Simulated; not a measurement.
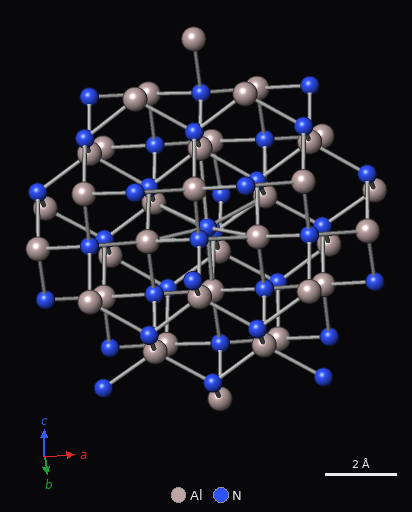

This is the input geometry for a relaxation of a defect cell of composition Al48N49. A ball-and-stick model of the atoms within 5.8 Å of the atom that moves most (axes of the cell of the calculation (origin shifted)), seen from a free direction.

Theory: DFT, PBEsol, PAW, plane waves.

Set-up: plane-wave cutoff 420 eV; k-point mesh 1 × 1 × 1; mesh shifted by (0.25, 0.25, 0.25); collinear spin; atoms relaxed in a fixed cell; force threshold 0.03 eV/Å; at most 80 steps.

```xyz
97
Lattice="9.3414 0.0000 0.0000 0.0000 10.7866 0.0000 0.0000 0.0000 9.9671" Properties=species:S:1:pos:R:3 pbc="T T T"
Al    1.5462    0.8955    2.4368
Al    1.5959    0.9183    7.4732
Al    9.3272    3.5881    2.4610
Al    9.3391    3.5963    7.4696
Al    4.6768    0.9120    2.4789
Al    4.6612    0.8942    7.4879
Al    3.1106    3.5872    2.5069
Al    3.0947    3.5861    7.4749
Al    1.5396    6.2717    2.4367
Al    1.5658    6.3069    7.4742
Al    9.3318    8.9729    2.4629
Al    9.3404    8.9777    7.4572
Al    7.7468    0.9044    2.4861
Al    7.7813    0.9146    7.4781
Al    6.2154    3.5767    2.4731
Al    6.2295    3.5949    7.4569
Al    4.6800    6.3051    2.4666
Al    4.6429    6.3292    7.4816
Al    3.1498    8.9769    2.4688
Al    3.1355    8.9787    7.4793
Al    7.7710    6.2865    2.4789
Al    7.8040    6.2700    7.4537
Al    6.2459    8.9921    2.4985
Al    6.2093    9.0011    7.4398
Al    0.0065    1.7612    4.9818
Al    9.3245    1.7955    9.9353
Al    3.1256    1.7771    4.9769
Al    3.1121    1.8021    9.9430
Al    1.5468    4.5054    4.9697
Al    1.5603    4.4926    9.9661
Al    0.0170    7.2045    4.9804
Al    9.3264    7.1952    9.9471
Al    6.2551    1.8097    4.9585
Al    6.2370    1.7942    0.0020
Al    4.6522    4.4736    4.9958
Al    4.6752    4.5080    9.9584
Al    3.1293    7.2276    4.9814
Al    3.1160    7.2174    9.9670
Al    1.5645    9.8582    4.9548
Al    1.5690    9.8813    9.9658
Al    7.7788    4.4875    4.9602
Al    7.7590    4.5042    9.9432
Al    6.2147    7.1749    4.9625
Al    6.1953    7.1814    9.9669
Al    4.6393    9.8629    4.9742
Al    4.7001    9.8720    9.9188
Al    7.8040    9.9148    4.9871
Al    7.7794    9.8684    9.9670
N     0.0330    1.7920    1.9145
N     0.0090    1.8086    6.8584
N     3.0986    1.8110    1.8772
N     3.1470    1.8135    6.8524
N     1.5407    4.4898    1.8968
N     1.5395    4.4854    6.8553
N     0.0226    7.1986    1.8862
N     9.3400    7.1562    6.9036
N     6.2108    1.7861    1.8829
N     6.2491    1.8171    6.8747
N     4.6910    4.5219    1.8923
N     4.6867    4.5306    6.8451
N     3.1232    7.2134    1.9282
N     3.1557    7.2210    6.9109
N     1.6143    9.8483    1.8828
N     1.5357    9.8950    6.8773
N     7.7672    4.4993    1.8903
N     7.7563    4.4959    6.8466
N     6.2331    7.1410    1.8582
N     6.2534    7.1582    6.8927
N     4.6776    9.8865    1.8853
N     4.6775    9.9082    6.8795
N     7.8080    9.9070    1.8971
N     7.7911    9.9156    6.8778
N     1.5695    0.8548    4.3721
N     1.5682    0.8709    9.3609
N     9.3324    3.5929    4.3530
N     0.0068    3.5857    9.3505
N     4.6641    0.9074    4.3706
N     4.6511    0.9021    9.3767
N     3.0966    3.5983    4.3830
N     3.0922    3.5703    9.3607
N     1.5746    6.2745    4.3899
N     1.5486    6.2923    9.3321
N     0.0058    8.9790    4.3648
N     0.0211    8.9779    9.3687
N     7.8041    0.8907    4.3801
N     7.7480    0.8679    9.3596
N     6.2032    3.5769    4.4025
N     6.2535    3.6252    9.3321
N     4.6592    6.2754    4.3810
N     4.6753    6.2958    9.3743
N     3.1272    8.9563    4.3813
N     3.1108    9.0175    9.3964
N     7.7797    6.2875    4.3645
N     7.7910    6.3121    9.3730
N     6.2503    8.9776    4.3491
N     6.2864    8.9701    9.3253
N     6.2530    5.3736    5.9341
```

**Predict the outcome.**

The atom that moves furthest is N97 (1.67 Å along [2 1 −1]). Largest moves by element: N 1.67 Å, Al 0.29 Å. The cell doesn't change. Some distances before and after: Al16–N97 2.342 → 3.765 Å, Al31–N97 3.729 → 2.337 Å, Al18–N97 2.429 → 3.782 Å, Al35–N97 2.062 → 3.279 Å. New near contacts form: Al31–N97 (3.73 → 2.34 Å), N93–N97 (2.37 → 1.37 Å). Near contacts open: Al16–N97 (2.34 → 3.76 Å), Al35–N97 (2.06 → 3.28 Å), Al41–N93 (1.90 → 2.62 Å), Al43–N93 (1.90 → 2.49 Å). Bond angles that change, for instance: N75–Al41–N97 169.8° → 115.9°, N95–Al43–N97 170.2° → 118.9°, N94–Al22–N97 130.6° → 172.3°. After 22 geometry steps the energy has fallen by 5.403 eV per cell of the calculation. The largest force component goes from 2.9 to 0.027 eV/Å. The program noted that the starting moments weren't kept.

Step by step:

| step | E − E(0), meV/atom | largest force component, eV/Å |
| --- | --- | --- |
| 0 | 0.00 | 2.9487 |
| 1 | -16.88 | 1.4775 |
| 2 | -22.55 | 0.1994 |
| 3 | -22.94 | 0.3000 |
| 4 | -22.99 | 0.4909 |
| 5 | -23.15 | 0.0502 |
| 6 | -23.15 | 0.0515 |
| 7 | -23.18 | 0.0517 |
| 8 | -23.22 | 0.0692 |
| 9 | -23.73 | 1.0129 |
| 10 | -24.93 | 2.5571 |
| 11 | -28.89 | 1.7717 |
| 12 | -35.51 | 1.5938 |
| 13 | -41.01 | 1.0742 |
| 14 | -45.76 | 0.8801 |
| 15 | -49.38 | 0.5358 |
| 16 | -51.99 | 0.6310 |
| 17 | -53.74 | 0.6922 |
| 18 | -54.83 | 0.5333 |
| 19 | -55.30 | 0.4219 |
| 20 | -55.67 | 0.0860 |
| 21 | -55.69 | 0.1549 |
| 22 | -55.70 | 0.0272 |

The end point in the same view:

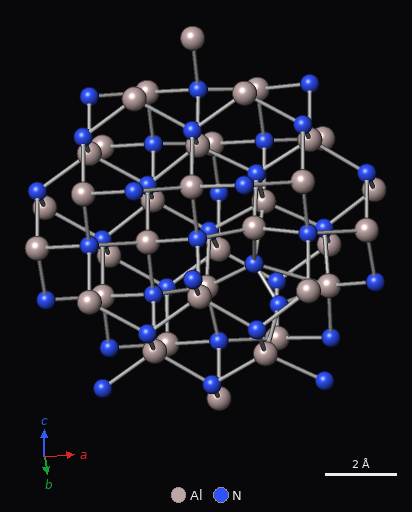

Time and hardware: the PBEsol relaxation behind this (97 atoms in its input) took 49 s of wall time on one NVIDIA GB300 GPU, with 8 threads of Arm Neoverse V2. The command was `dft run in.yaml --threads 8 --pin off --max-ram 118750MiB --runs-dir r --events-out ev --progress --plain --backend cuda --devices 0,`. The host was shared, so the time is rough. The program was a development build.
